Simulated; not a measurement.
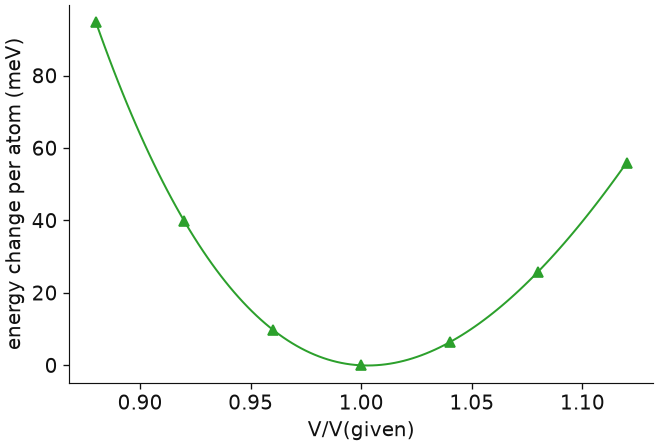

The picture above shows the energy change per atom against V/V(given).

How it was computed, with an electronic-structure code: plane-wave DFT, scalar-relativistic PAW made under PBE with cores redone for the functional, no dispersion; the given relaxed cell is scaled uniformly, energy at zero smearing counts from the unscaled cell, pressure at the given Fermi-Dirac smearing is positive in compression. Level: PBE, no spin polarisation.

**For which of these solids was it computed?**
A. Bi, P6/mmm (No. 191), 32.0 Å³/atom
B. C, Fd-3m (No. 227), 5.7 Å³/atom
C. Pt, P6/mmm (No. 191), 16.0 Å³/atom

A, Bi: energy change per atom from 0.00 meV to 94.80 meV, V0 32.1 Å³/atom, B0 50 GPa. The others give: C, energy change per atom from 0 meV to 135 meV, V0 5.695 Å³/atom, B0 432 GPa; Pt, energy change per atom from 0 meV to 218 meV, V0 16.02 Å³/atom, B0 234 GPa.

Timing: 21 timed runs behind this (PBE equation of state; inputs of 2 to 3 atoms) needed 1.2 to 13 s of wall time each (median 7.8 s), on one thread of Intel Xeon Platinum 8259CL (Skylake/Cascade Lake). The hosts were shared, so the times are rough. The program was a development build.
